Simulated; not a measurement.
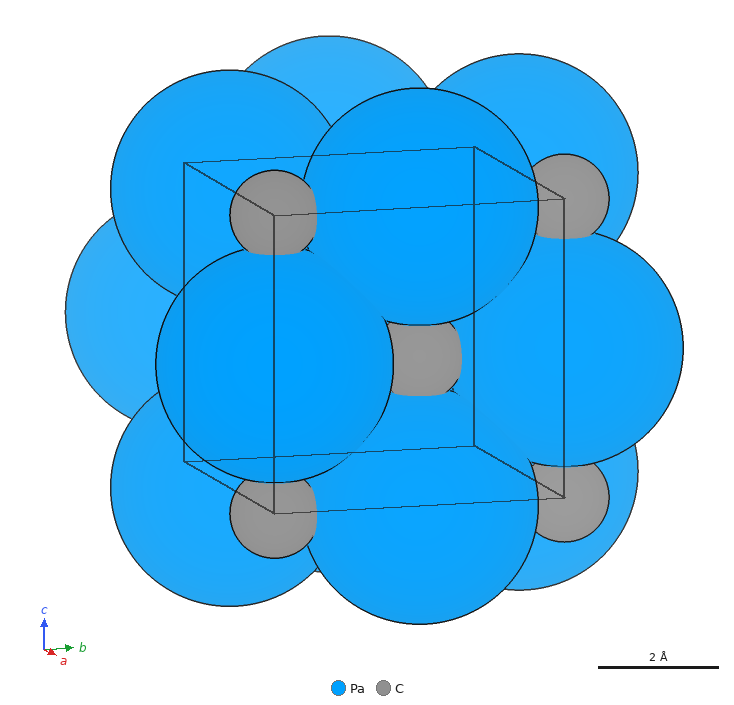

A space-filling rendering, viewed slightly off an axis. The wireframe shows the conventional unit cell.

PaC, rock salt (NaCl type), space group Fm-3m (No. 225), a = 5.077 Å, b = 5.077 Å, c = 5.077 Å, α = 90.00°, β = 90.00°, γ = 90.00°. Starting structure: a structure type filled with these elements by a generator (whether the compound takes this form wasn't checked). Earlier steps of the study may have refined or changed the cell and positions. It was run through an electronic-structure code as a DFT input.

This one geometry was computed with an electronic-structure code (DFT, plane waves, PAW) at five levels of theory: PBE, r2SCAN, PBEsol, PBE with spin-orbit coupling and LDA.

Which level gives the highest pressure at this volume, and what does that say about its equilibrium volume?

Answer. Highest: r2SCAN (1.2 GPa), which points to the largest equilibrium volume. Lowest, with the smallest volume: LDA (-8.1 GPa). Levels within 0.5 GPa of each other can't be told apart.

How does the band gap change with the level of theory?

Answer. All levels give a metal.

Collect the results in a table.

Answer.
| level | cutoff (eV) | k-mesh of the run's cell | gap (eV) | pressure (GPa) | absolute moment (μB/atom) |
| --- | --- | --- | --- | --- | --- |
| PBE | 420 | 12×12×12 | metal | 0.0 | 0.00 |
| r2SCAN | 500 | 12×12×12 | metal | 1.2 | 0.00 |
| PBEsol | 420 | 12×12×12 | metal | -5.4 | 0.00 |
| PBE with spin-orbit coupling | 420 | 12×12×12 | metal | -1.5 | 0.00 |
| LDA | 420 | 12×12×12 | metal | -8.1 | 0.00 |

Gaps are taken on the k-mesh, the band path or extra points of each run.

Wall-clock times with 2 atoms in the input: LDA single point, 2.8 s; PBEsol single point, 2.8 s; PBE single point, 3.3 s; r2SCAN single point, 8 s; PBE single point with spin-orbit coupling, 40 s. They ran on 2 threads of Intel Xeon Platinum 8488C (Sapphire Rapids). Launch command: `dft run input.yaml --threads 2 --pin off --max-ram 3072MiB --backend cpu --events-out ev --progress --plain --runs-dir out`. The times give a sense of scale, and aren't a controlled comparison. The hosts were shared, and the program was a development build.
